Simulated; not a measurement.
Consider RbLaS$_{2}$.

The calculation's input:

```
crystal:
  lattice:
    - [2.14078687, 1.23598387, 7.77187325]
    - [-2.14078687, 1.23598387, 7.77187325]
    - [0.0, -2.47196775, 7.77187325]
  atoms:
    - { symbol: Rb, position: [0.5, 0.5, 0.5] }
    - { symbol: La, position: [0.0, 0.0, 0.0] }
    - { symbol: S, position: [0.2667, 0.2667, 0.2667] }
    - { symbol: S, position: [0.7333, 0.7333, 0.7333] }
basis:
  ecutwfc: 420
kpoints:
  mp_grid: { grid: [9, 9, 9] }
hamiltonian:
  xc: pbesol
scf:
  occupations: { method: gaussian, width: 0.02 }
output:
  forces: true
  stress: true
  eigenvalues: true
  write_density: true
  write_potential: true
  elf: true
  volumetric_format: npy
relax:
  adjacent_minimum: "off"
  f_tol: 0.005
  max_steps: 80
  cell: { stress_tol: 0.05 }
```

Launched as:

```sh
dft run input.yaml --threads 8 --pin off --max-ram 14336MiB --backend cpu --events-out ev --progress --plain --runs-dir out
```

Below, planes, directions and counts refer to the conventional cell (a = 4.27 Å, b = 4.27 Å, c = 22.62 Å, α = 90.00°, β = 90.00°, γ = 120.00°).

The fields are those of the relaxed geometry.

Space group R-3m; a generated structure, not necessarily the stable one; built by placing these elements on a known structure type.

Method: DFT PBEsol, scalar-relativistic, plane waves, PAW.

> What can the converged valence pseudo-density and electron localisation function tell about the bonding?

La–S (2.89 Å): ρ at the midpoint is about 0.28 e/Å³; the ELF peaks at about 0.85 in the valence shell of S, 0.8 Å from its nucleus, and drops to about 0.20 between the two atoms: a closed-shell, largely ionic contact.
Rb–S (3.35 Å): the density is about 0.09 e/Å³ at the midpoint; the ELF peaks at about 0.85 in the valence shell of S, 0.9 Å from its nucleus, and drops to about 0.05 between the two atoms (a largely ionic contact).

> Does the calculation make it a metal, or give it a gap?

It is gapped, with a Kohn–Sham gap of 2.5 eV on the k-point mesh, an upper bound to the gap of this method.

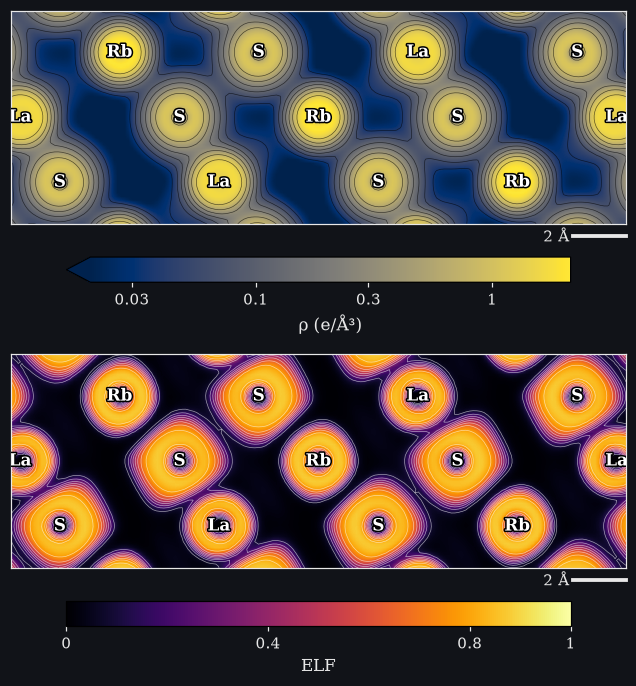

Computed valence pseudo-density and electron localisation function on the (110) plane of the conventional cell, in this order. 

The density is the valence pseudo-density of a PAW calculation; it isn't the true density close to the nuclei.

The PBEsol cell relaxation behind this (4 atoms in its input) needed 15 s of wall time on 8 threads of Arm Neoverse V2, with a peak memory of 0.68 GiB. The host was shared, so the time is rough. The program was a development build.
